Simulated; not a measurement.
# Sn: what the fields show

```
Sn
1.0
     3.28446    0.00000   -3.28446
    -3.28446    3.28446    0.00000
     6.24047    6.24047    6.24047
Sn
6
Direct
  0.66667 0.33333 0.20509
  0.33333 0.66667 0.53843
  0.00000 0.00000 0.87176
  0.00000 0.00000 0.12824
  0.66667 0.33333 0.46157
  0.33333 0.66667 0.79491
```

Space group R-3m; started from the diamond prototype, which need not be the ambient phase; changed on purpose from its base cell (shear 111 strain -5.0%); computed pressure about 4 GPa in this cell.

These are results of DFT, PBE, plane waves, PAW, not measurements.

In a PAW calculation such maps are meaningful between the atoms, not at the nuclei.

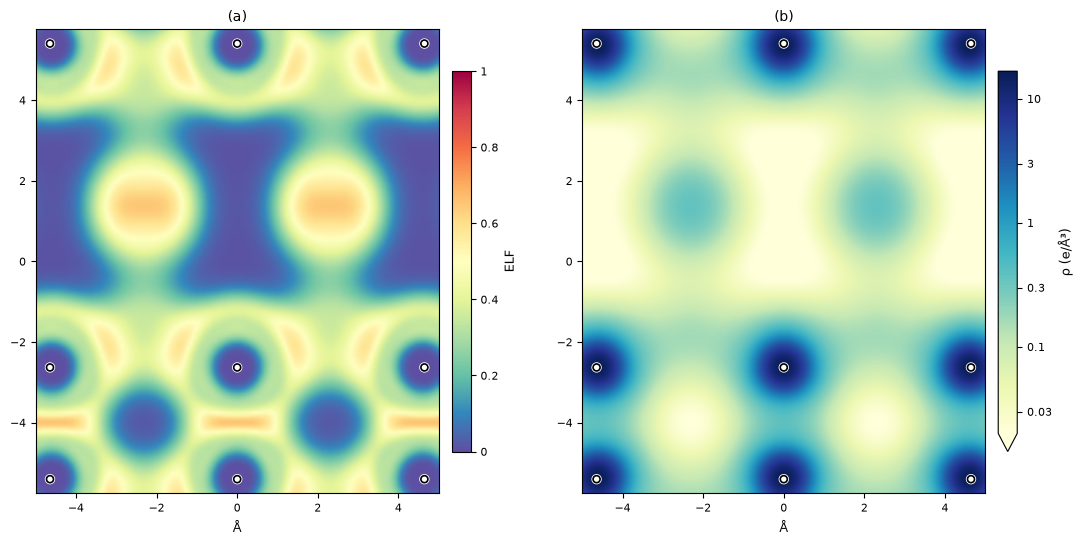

Figure 1. (a) ELF; (b) valence pseudo-density on the (100) plane of the conventional cell. Circles mark the nuclei in the plane (Sn).

> What do the fields say about this system?

The plane passes through Sn nuclei. Sn–Sn (2.77 Å): ρ at the midpoint is about 0.39 e/Å³; the ELF peaks at about 0.65 between the atoms. Between the atoms the lowest density in this plane is 0.01 e/Å³.

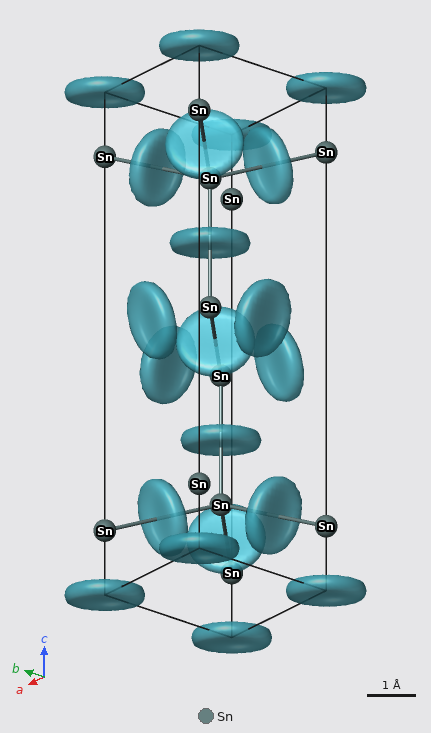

Figure 2. Isosurface of the electron localisation function at 0.55 (cyan), seen at an oblique angle. Only the valence region is drawn (cores and ρ < 0.01 e/Å³ removed). Sticks mark near contacts.

> Describe the localisation domains.

The surface consists of twelve regions between bonded Sn–Sn atoms (shared pairs), counted in one cell of 6 atoms. Regions shared between cells count once.

Time and hardware: a run of the PBE single point behind this (2 atoms in its input) took 2.3 s on 4 threads of Intel Xeon at 2.5 GHz (Skylake/Cascade Lake), with a peak memory of 0.38 GiB. Command: `dft run input.yaml --threads 4 --pin off --max-ram 4608MiB --backend cpu --events-out ev --progress --plain --runs-dir out`. The host was shared, so the time is rough. The program was a development build.
